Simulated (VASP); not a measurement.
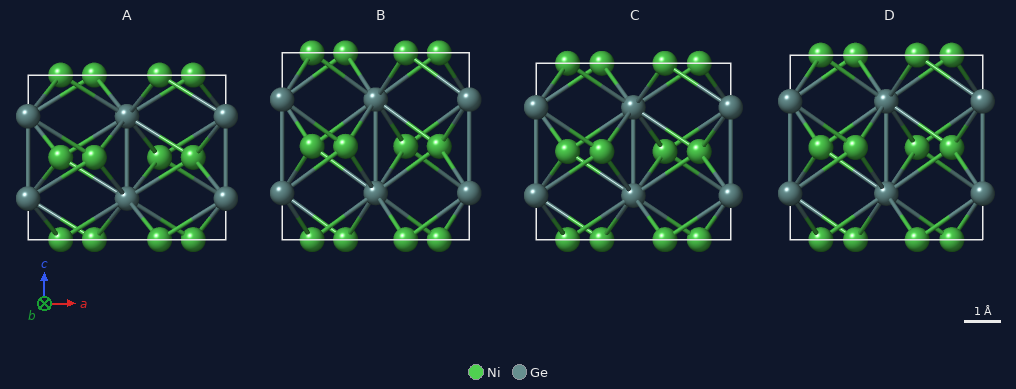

4 geometries from one relaxation of crystalline Ni$_{2}$Ge (a generated structure, set up in I4/mcm), in shuffled order. A ball-and-stick model of the conventional cell (2 times the calculation's cell), seen along the b axis. Lengths and directions refer to the drawn axes.

The run lets cell and atoms move.

Level of theory: VASP, Kohn-Sham DFT of a periodic cell, PBE, VASP PAW PBE potentials, recommended. Settings: plane-wave cutoff 520 eV; k-point mesh 5 × 5 × 5; occupations gaussian; smearing width 0.15 eV; collinear spin.

> Put them in the order of the run, from the start to the converged end.

A, C, D, B. They are steps 0, 1, 2, 8, at +103 meV per atom, +26.8 meV per atom, +17.6 meV per atom relative to the last. The largest moves relative to the cell, 0.034 Å, are those of Ni atoms. Ge stays in place. The volume changes by +1.7 %, with a = b 5.650 → 5.347 Å (−5.4 %), c 4.700 → 5.334 Å (+13.5 %). Near-neighbour distances that change, for instance: Ge–Ge 2.350 → 2.667 Å, Ni–Ni 2.637 → 2.429 Å, Ge–Ni 2.415 → 2.410 Å. Bond angles that change, for instance: Ge–Ni–Ge 58.2° → 67.2°, Ge–Ni–Ge 111.6° → 103.3°. The space group stays I4/mcm (No. 140). Over 8 geometry steps the energy falls by 103 meV per atom. Largest force component: 0.35 eV/Å at the start, 0.056 eV/Å at the end. Pressure: 3.58 GPa at the start and 0.07 GPa at the end.

Limits of the set-up: only the magnetic order of this start and cell was tried (total moment 0.0 μB per cell).

Time and hardware: the PBE cell relaxation behind this (6 atoms in its input) took 7 min on 2 MPI ranks of Intel Xeon Platinum 8375C (Ice Lake). Launch command: `mpirun -np 2 vasp_std > vasp.out`. The host was shared with other jobs.
